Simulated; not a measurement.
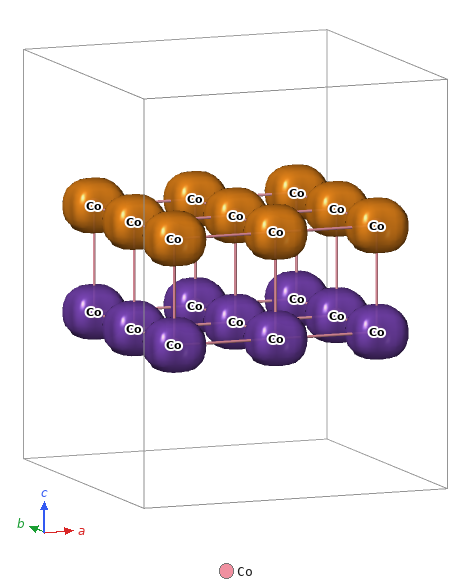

Co. Isosurfaces of the spin density at +0.3 (orange) and −0.3 e/Å³ (purple), seen slightly off an axis. Sticks mark near contacts.

A structure generated by program, which may or may not match a known phase; the SCF solution may not be the lowest one; the program warned that another magnetic order may lie lower; spin-polarised.

Level of theory: DFT PBE, scalar-relativistic, plane waves, PAW.

```
CELL_PARAMETERS angstrom
2.26923 0.00000 0.00000
0.00000 2.26923 0.00000
0.00000 0.00000 29.49790
ATOMIC_POSITIONS crystal
Co 0.50000 0.50000 0.32629
Co 0.50000 0.50000 0.25002
```

Where is the spin, and how is it ordered?

The largest spin moments sit on Co: +1.4 μB and −1.4 μB in one cell of 2 atoms: antiferromagnetic in this solution, which needn't be the ground state, with some nearest magnetic neighbours parallel and some opposed. The cell of the calculation (2 atoms) carries 0.0 μB of net spin moment.

The PBE cell relaxation behind this (2 atoms in its input) took 11 min on one thread of Arm Neoverse N1, with a peak memory of 0.78 GiB. The host was shared, and the program was a development build.
